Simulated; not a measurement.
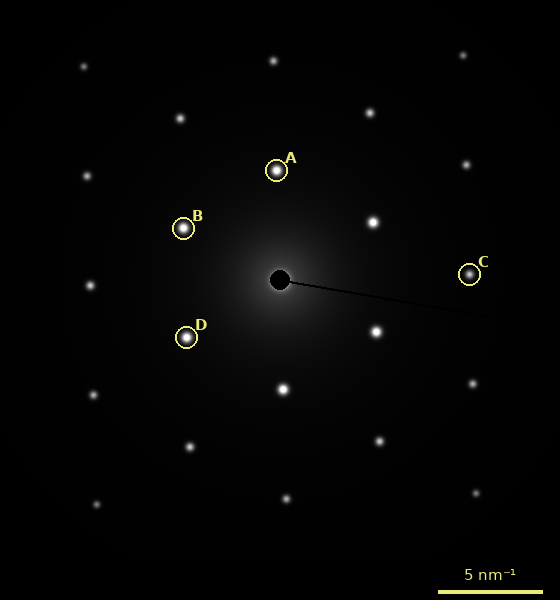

Kinematic zone-axis pattern, calculated for 80 keV electrons with B = 0.5 Å². The zone axis points towards the electron source and the pattern is seen from the source side.

Crystal: Ti, space group Pm-3m (No. 221), a = 2.68 Å. Structure: the input geometry of an electronic-structure calculation (not necessarily at equilibrium); the starting structure was generated, so it need not be a known form of this composition.

```
Ti
1.0
     2.67774    0.00000    0.00000
     0.00000    2.67774    0.00000
     0.00000    0.00000    2.67774
Ti
1
Direct
  0.00000 0.00000 0.00000
```

Spot A is indexed 0 -1 1 and spot B 1 -1 0.

> What are the indices of the remaining marked spots?

C = A − 2B = -2 1 1 (d = 1.093 Å). D = −A + B = 1 0 -1 (d = 1.893 Å).

> Give [uvw].

The cross product of A and B is parallel to [111]; every spot obeys hu + kv + lw = 0.

The calculation behind this took 1.1 s on 2 threads (processor not recorded). The program was a development build.
